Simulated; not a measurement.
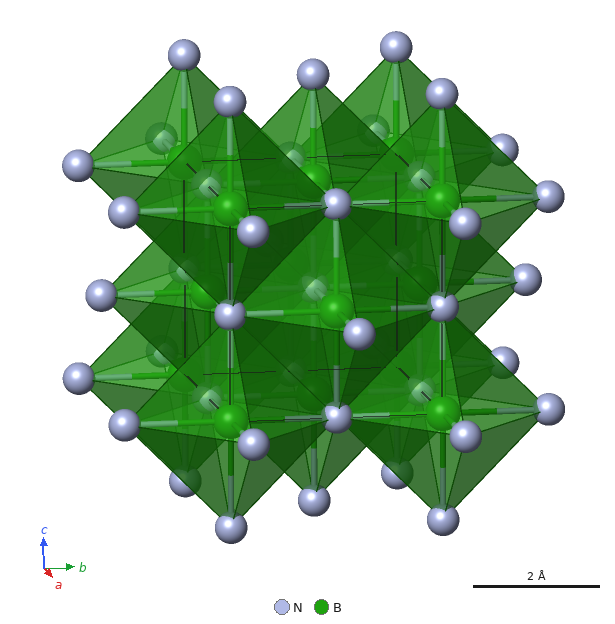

The image is a polyhedral drawing of a crystal, viewed slightly off an axis. The box is the drawn cell (a repeat of the simulation cell); atoms on or close to its faces, edges and corners are drawn wherever they repeat. A few atoms beyond the faces are included.

BN, a = 3.470 Å, b = 3.470 Å, c = 3.470 Å, α = 90.72°, β = 90.72°, γ = 90.72°. Strictly the space group is R-3m (No. 166, within 0.01 Å). It is a distorted form of a face-centred cubic structure, space group Fm-3m (No. 225) within 0.25 Å: rock salt (NaCl type). Origin of the cell: a structure type filled with these elements by a generator (whether the compound takes this form wasn't checked). The cell was then strained or its atoms displaced on purpose. It was run through an electronic-structure code as a DFT input.

This one geometry was computed with an electronic-structure code (DFT, plane waves, PAW) at three levels of theory: r2SCAN, PBE and HSE06. It was relaxed with r2SCAN and then strained.

Question: Which level gives the highest pressure at this volume, and what does that say about its equilibrium volume?

Answer: Highest: PBE (11.8 GPa), which points to the largest equilibrium volume. Lowest, with the smallest volume: HSE06 (-0.5 GPa). Levels within 0.5 GPa of each other can't be told apart.

Question: How does the band gap change with the level of theory?

Answer: PBE: a gap of 1.23 eV, indirect; r2SCAN: a gap of 1.38 eV, indirect; HSE06: a gap of 2.23 eV, indirect.

Question: Collect the results in a table.

Answer:
| level | cutoff (eV) | k-mesh of the run's cell | gap (eV) | pressure (GPa) |
| --- | --- | --- | --- | --- |
| r2SCAN | 500 | 12×12×12 | 1.38 | 8.0 |
| PBE | 420 | 12×12×12 | 1.23 | 11.8 |
| HSE06 | 420 | 8×8×8 | 2.23 | -0.5 |

Gaps are taken on the k-mesh, the band path or extra points of each run.

Wall time of the runs with 2 atoms in the input: PBE single point, 0.67 s; r2SCAN single point, 1.1 s; HSE06 single point, 11 s. They ran on 4 threads (processor not recorded). Launch command: `dft run input.yaml --threads 4 --pin off --max-ram 3686MiB --backend cpu --events-out ev --progress --plain --runs-dir out`. This isn't a like-for-like benchmark. The program was a development build.
